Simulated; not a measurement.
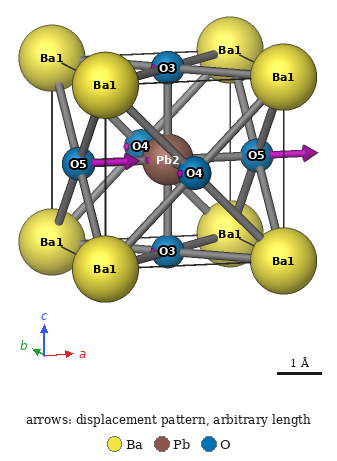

One vibrational mode of solid BaPbO$_{3}$ (a generated structure) at a fixed volume at the zone centre. The purple arrows give the relative displacements of the atoms. A ball-and-stick model of the cell of the calculation, seen slightly off an axis.

All numbers below come from DFT PBE+D3(BJ), scalar-relativistic, plane waves, PAW. Set-up: plane-wave cutoff 420 eV; k-point mesh 8 × 8 × 8; occupations fermi dirac; smearing width 0.15 eV; no spin polarisation.

The frequencies depend somewhat on the k-mesh and the smearing.

**Describe the mode and give its frequency.**

This is the T₁u mode (triply degenerate; one member of the set is drawn) at 553 cm⁻¹, the highest optical level, infrared-active by symmetry. The Ba atoms stay at rest; it stretches short O–Pb bonds (2.16 Å); the kinetic energy is shared as O 96 %, Pb 4 %. In this calculation the crystal has no gap, so free carriers would screen its infrared response.

Cost: the PBE+D3(BJ) phonon run behind this took 65 s (wall time) on 2 threads of Arm Neoverse V2, with a peak memory of 1.2 GiB. The host was shared, so the time is rough. The program was a development build.
